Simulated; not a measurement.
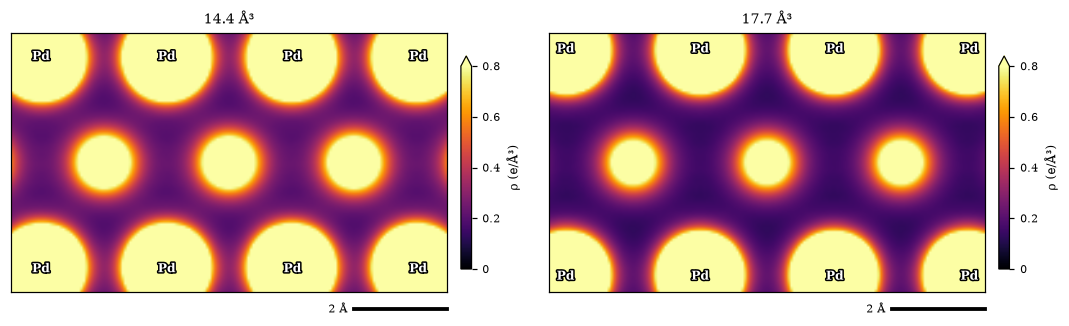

Pd. The valence charge density (pseudo) of cells scaled evenly to different volumes (given per atom above each panel), on the (100) plane of each (indices in the axes of the cell below), at one length scale and on one colour scale.

A generated structure, not necessarily the stable one; spin-polarised.

Computed with DFT, BLYP, plane waves (420 eV) with PAW, scalar-relativistic.

Core electrons are frozen (PAW), and the valence fields are smoothed inside the atomic spheres.

The largest cell:

```
CELL_PARAMETERS angstrom
2.89508 0.00000 0.00000
-1.44754 2.50722 0.00000
0.00000 0.00000 4.88771
ATOMIC_POSITIONS crystal
Pd 0.33333 0.66667 0.25000
Pd 0.66667 0.33333 0.75000
```

| volume (Å³/atom) | Pd–Pd contact in the plane (Å) | ρ at its midpoint (e/Å³) | pressure (GPa) | largest moment (μB) | 
| --- | --- | --- | --- | --- |
| 14.45 | 2.704 | 0.318 | 24.2 | 0.20 | 
| 15.11 | 2.744 | ? | ? | ? | 
| 17.74 | 2.895 | 0.222 | −8.0 | 0.39 | 

What values belong in the row with question marks?

Answer. Over the known rows ln ρ falls by 1.88 per Å of Pd–Pd distance (the line through the two), which gives 0.295 e/Å³ at 2.744 Å; the calculation gives 0.294 e/Å³. For the pressure, a straight line in volume between the neighbouring rows gives 17.7 GPa; the calculation gives 14.1, lower because pressure rises ever faster on compression. For the largest moment, a straight line in volume between the neighbouring rows gives 0.24 μB; the calculation gives 0.28.

Cost: 3 timed runs behind this (BLYP equation of state; inputs of 2 atoms) needed 8.3 to 9.7 s of wall time each, on 2 threads (processor not recorded). The program was a development build.
